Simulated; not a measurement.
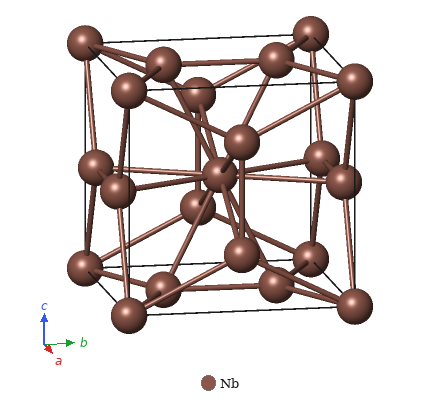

Nb (Pm-3n, No. 223): coordinates from a relaxation with the program, DFT, RPBE, plane waves (420 eV) with PAW, scalar-relativistic; the starting structure was generated, so it need not be a known form of this composition.

Space group Pm-3n (No. 223). a = 5.330 Å, b = 5.330 Å, c = 5.330 Å, α = 90.00°, β = 90.00°, γ = 90.00°
```
atom  site  symmetry       x       y       z
  Nb    2a      m-3.  0.0000  0.0000  0.0000
  Nb    6c     -4m.2  0.2500  0.0000  0.5000
```

What will a map of the projected electrostatic potential along [111] show? Computed as the sum of neutral-atom potentials (tabulated electron scattering factors, B = 0.3 Å²) projected along the beam and smoothed by 0.25 Å; brighter is more positive.

Answer. The columns repeat on a hexagonal net with a repeat of 4.35 Å (plane group p6mm). The brightest columns hold 2 Nb per repeat; in falling brightness follow 1 Nb (about 50 %). Brightness is counted from the darkest point of the image. The shortest distance between visible columns is 1.09 Å in projection (between Nb columns). Along the beam the structure repeats every 9.23 Å (by the cell; the image doesn't show it).

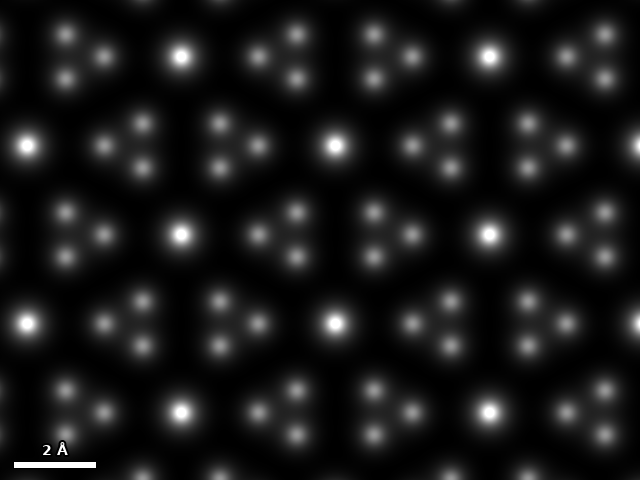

The simulated image.

The RPBE relaxation behind this (8 atoms in its input) took 9.6 s of wall time on 4 threads of Arm Neoverse V1, with a peak memory of 0.52 GiB. The command was `dft run input.yaml --threads 4 --pin off --max-ram 8192MiB --backend cpu --events-out ev --progress --plain --runs-dir out`. The host was shared, and the program was a development build.
